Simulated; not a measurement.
**Two runs on GaAs**

System: GaAs (2 atoms in the cell).
Method of run A: DFT, PBE, plane waves, PAW, no spin polarisation.

The structure was built on a prototype by a generator. The geometry comes from this level: r2SCAN (a point of a series of strains). Text and figures count atoms from 1; the logs count them from 0 in places.

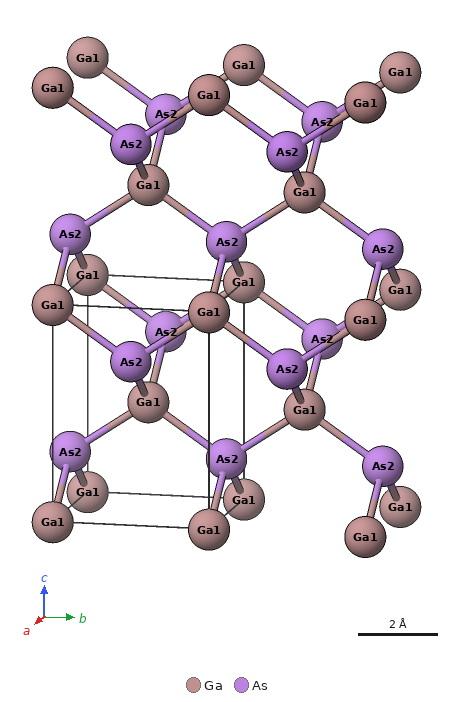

The structure as given in the input (ball-and-stick view of the cell 2 times as large as that of the calculation, set on its symmetry axes, repeated 1 × 2 × 2, seen slightly off an axis; atoms are numbered from 1 in the order of the input). Near neighbours in the crystal (not all of them lie inside the picture): Ga has 4 As at 2.44 to 2.47 Å; As has 4 Ga at 2.44 to 2.47 Å.

Input, run A:
```yaml
crystal:
  lattice:
    - [0.066719154, 2.8330850947, 2.8330850947]
    - [2.8330850947, 0.066719154, 2.8330850947]
    - [2.8998042487, 2.8998042487, 0.0]
  atoms:
    - { symbol: Ga, position: [0.003064573, 0.003064573, -0.003064573] }
    - { symbol: As, position: [0.246935427, 0.246935427, 0.253064573] }
kpoints:
  mp_grid: { grid: [8, 8, 8] }
  band_path:
    path:
      - [0.0, 0.0, 0.0]
      - [-0.5, -0.5, 0.0]
      - [-0.375, -0.375, 0.25]
      - [-0.375, 0.0, 0.375]
      - [0.0, 0.0, 0.5]
      - [-0.5, -0.25, 0.25]
    npoints: 1
hamiltonian:
  xc: pbe
scf:
  occupations: { method: fermi_dirac, width: 0.02 }
  n_extra_bands: 4
output:
  forces: true
  stress: true
  eigenvalues: true
```

Launched with:
```bash
dft run input.yaml --threads 4 --pin off --max-ram 3686MiB --backend cpu --events-out ev --progress --plain --runs-dir out
```

Hardware: 4 threads of Arm Neoverse V1, 24 GiB of memory available, shared host.

Output, shortened to warnings, some set-up lines, iterations and results (run A):
```
Basis set: ecut = 420 eV, 889 PW (Γ), exchange–correlation on 54×54×60 points (8 copies of the dense FFT grid, shifted against one another)
Symmetry: 4 space group operations
k-points: 95 of 512 (time reversal used)
Initial density: superposition of atomic densities (neutral atoms: chi_scale 0, normalization atom), corrected by the library's trained network
[...]
SCF iter   1: F=—  HF=-8639.822828 eV  |F-HF|=—  |Δ(HF+E_count)|=         —  Δρ=1.73e-3  dr2=2.20e-3  ethr=1.77e-3  ⟨swp⟩=6.0  Hψ=8053  notcnv=0
SCF iter   2: F=—  HF=-8639.821999 eV  |F-HF|=—  |Δ(HF+E_count)|=   8.29e-4  Δρ=8.25e-4  dr2=2.74e-4  ethr=7.87e-6  ⟨swp⟩=2.0  Hψ=3705  notcnv=0
SCF iter   3: F=—  HF=-8639.821928 eV  |F-HF|=—  |Δ(HF+E_count)|=   7.06e-5  Δρ=2.55e-4  dr2=3.41e-5  ethr=9.77e-7  ⟨swp⟩=2.0  Hψ=2668  notcnv=0
SCF iter   4: F=—  HF=-8639.821947 eV  |F-HF|=—  |Δ(HF+E_count)|=   1.82e-5  Δρ=1.32e-4  dr2=1.02e-5  ethr=1.22e-7  ⟨swp⟩=2.6  Hψ=2551  notcnv=0
SCF iter   5: F=—  HF=-8639.821953 eV  |F-HF|=—  |Δ(HF+E_count)|=   6.81e-6  Δρ=3.70e-5  dr2=6.73e-7  ethr=3.64e-8  ⟨swp⟩=2.0  Hψ=2090  notcnv=0
SCF iter   6: F=-8639.821954 eV  HF=-8639.821954 eV  |F-HF|=3.51e-9  |Δ(HF+E_count)|=   4.57e-7  Δρ=5.95e-6  dr2=2.05e-8  ethr=3.57e-10  ⟨swp⟩=5.2  Hψ=7758  notcnv=0
SCF 1 converged in 6 iterations: F = -8639.821954 eV  dr2 = 2.05e-8
NSCF: frozen V_eff on 6 k-points
SCF converged after 6 iterations
Free energy (F): -8639.821954 eV
Harris-Foulkes:  -8639.821954 eV  (|F-HF|=3.51e-9)
Internal energy: -8639.821952 eV  (E = F + TS)
E sigma→0 (E₀):  -8639.821953 eV
Entropy (-TS):   -0.000002 eV (-0.001 meV/atom)
Fermi energy:    8.414400 eV
--- Per-component energies (eV) ---
  E_band       = -313.858082
  E_kinetic    = 219.321619
  E_local      = -3924.014745  (includes V_loc(G=0)·N_el)
  E_nonlocal   = -245.780809
  E_hartree    = 1976.799587
  E_xc         = -148.411358
  E_vxc        = -137.413816  (∫ρ·V_xc dr)
  E_paw        = -3824.283544  (= ΣΔE_a)
  E_vpaw       = -179.570057  (= ΣTr[D̂ρ^β])
  E_aug_tail   = -0.000112  (compensation charges beyond the density's cutoff)
  E_ewald      = -2693.452590
  E_smearing   = -0.000002  (= −TS)
  E_closure    = -0.000000  (closes the sum)
  Σ components = -8639.821954   (vs F -8639.821954, Δ=0.00e0)
--- Forces (eV/Å), atoms counted from 1 ---
  atom   1  Ga     0.00000000    -0.00000000     0.03405757
  atom   2  As    -0.00000000     0.00000000    -0.03405260
  max |Σ_I F_I| component: 4.97e-6 eV/Å
--- Stress (GPa, compression-positive) ---
        2.897923      -2.678175       0.000000
       -2.678175       2.897923       0.000000
        0.000000       0.000000       2.770070
  P = ⅓ Tr σ = 2.8553 GPa (28.553 kbar)
```

The input of run B differs as follows (lines with − go, lines with + come):
```diff
-  xc: pbe
+  xc: r2scan
-  occupations: { method: fermi_dirac, width: 0.02 }
+  occupations: { method: fixed }
+  write_density: true
+  write_potential: true
+  elf: true
+  volumetric_format: npy
```

Predict how the results change.

The total energies belong to different methods, so their difference says nothing on which is more stable or more accurate. The gap on the mesh goes from 0.25 to 0.72 eV. The pressure goes from 2.86 to 0.09 GPa. The largest force goes from 0.034 to 0.000 eV/Å. The functional changes from PBE to r2SCAN. The SCF takes 7 iterations against 6. The default cutoff goes from 420 to 500 eV with the change. The plane waves at Γ go from 889 to 1179. On the same kind of shared host run B took about 2.6 times as long.

Output, shortened to warnings, some set-up lines, iterations and results (run B):
```
Basis set: ecut = 500 eV, 1179 PW (Γ), exchange–correlation on 120×120×120 points (64 copies of the dense FFT grid, shifted against one another)
Symmetry: 4 space group operations
k-points: 95 of 512 (time reversal used)
Initial density: superposition of atomic densities (neutral atoms: chi_scale 0, normalization atom), corrected by the library's trained network
[...]
SCF iter   1: F=—  HF=-8655.726300 eV  |F-HF|=—  |Δ(HF+E_count)|=         —  Δρ=8.00e-3  dr2=1.09e-2  dr2_τ=4.33e-3  ethr=1.77e-3  ⟨swp⟩=4.4  Hψ=7191  notcnv=0  defer=162
SCF iter   2: F=—  HF=-8655.735594 eV  |F-HF|=—  |Δ(HF+E_count)|=   9.29e-3  Δρ=1.66e-3  dr2=1.43e-3  dr2_τ=3.63e-5  ethr=3.89e-5  ⟨swp⟩=2.8  Hψ=4121  notcnv=0  defer=185
SCF iter   3: F=—  HF=-8655.735196 eV  |F-HF|=—  |Δ(HF+E_count)|=   3.99e-4  Δρ=1.53e-3  dr2=3.91e-4  dr2_τ=3.50e-6  ethr=5.12e-6  ⟨swp⟩=2.0  Hψ=2756  notcnv=0  defer=190
SCF iter   4: F=—  HF=-8655.735388 eV  |F-HF|=—  |Δ(HF+E_count)|=   1.92e-4  Δρ=2.99e-4  dr2=2.58e-5  dr2_τ=4.95e-7  ethr=1.40e-6  ⟨swp⟩=3.0  Hψ=3230  notcnv=0  defer=190
SCF iter   5: F=—  HF=-8655.735378 eV  |F-HF|=—  |Δ(HF+E_count)|=   1.03e-5  Δρ=4.95e-5  dr2=1.32e-6  dr2_τ=1.16e-8  ethr=9.20e-8  ⟨swp⟩=2.0  Hψ=3040  notcnv=0  defer=16
SCF iter   6: F=—  HF=-8655.735377 eV  |F-HF|=—  |Δ(HF+E_count)|=   4.11e-7  Δρ=1.51e-5  dr2=1.35e-7  dr2_τ=2.60e-9  ethr=4.70e-9  ⟨swp⟩=2.0  Hψ=3040  notcnv=0  defer=1
SCF iter   7: F=-8655.735377 eV  HF=-8655.735377 eV  |F-HF|=4.06e-9  |Δ(HF+E_count)|=   1.51e-8  Δρ=3.75e-6  dr2=8.79e-9  dr2_τ=4.99e-11  ethr=3.57e-10  ⟨swp⟩=9.1  Hψ=11113  …
SCF 1 converged in 7 iterations: F = -8655.735377 eV  dr2 = 8.79e-9
NSCF: frozen V_eff on 6 k-points
SCF converged after 7 iterations
Free energy (F): -8655.735377 eV
Harris-Foulkes:  -8655.735377 eV  (|F-HF|=4.06e-9)
Internal energy: -8655.735377 eV  (E = F + TS)
E sigma→0 (E₀):  -8655.735377 eV
Fermi energy:    8.048335 eV
--- Per-component energies (eV) ---
  E_band       = -333.005015
  E_kinetic    = 218.449211
  E_local      = -3927.733036  (includes V_loc(G=0)·N_el)
  E_nonlocal   = -242.893683
  E_hartree    = 1980.570842
  E_xc         = -136.548195
  E_vxc        = -143.830613  (∫ρ·V_xc dr)
  E_paw        = -3852.017404  (= ΣΔE_a)
  E_vpaw       = -205.650609  (= ΣTr[D̂ρ^β])
  E_aug_tail   = -0.000044  (compensation charges beyond the density's cutoff)
  E_vtau       = 7.512418  (kinetic-family band-sum trace: ∫τ·v_τ [+ j·A + Jᵃ·Aᵃ] dr)
  E_ewald      = -2693.452590
  E_core_change = -2.110478  (= ΣΔE_core)
  E_smearing   = -0.000000  (= −TS)
  E_closure    = -0.000000  (closes the sum)
  Σ components = -8655.735377   (vs F -8655.735377, Δ=0.00e0)
--- Forces (eV/Å), atoms counted from 1 ---
  atom   1  Ga     0.00000000    -0.00000000     0.00047239
  atom   2  As    -0.00000000     0.00000000    -0.00048098
  max |Σ_I F_I| component: 8.60e-6 eV/Å
--- Stress (GPa, compression-positive) ---
        0.141335      -2.851070       0.000000
       -2.851070       0.141335       0.000000
        0.000000       0.000000      -0.004847
  P = ⅓ Tr σ = 0.0926 GPa (0.926 kbar)
```

The two runs side by side:

| quantity | run A | run B |
| --- | --- | --- |
| outcome | converged | converged |
| free energy per atom (eV) | −4319.9110 | −4327.8677 |
| gap on the mesh (eV) | 0.25 | 0.72 |
| pressure (GPa) | 2.86 | 0.09 |
| largest force (eV/Å) | 0.034 | 0.000 |
| SCF iterations | 6 | 7 |
| irreducible k-points | 95 | 95 |
| plane waves at Γ | 889 | 1179 |
| wall time (shared host) | 2.5 s | 6.5 s |
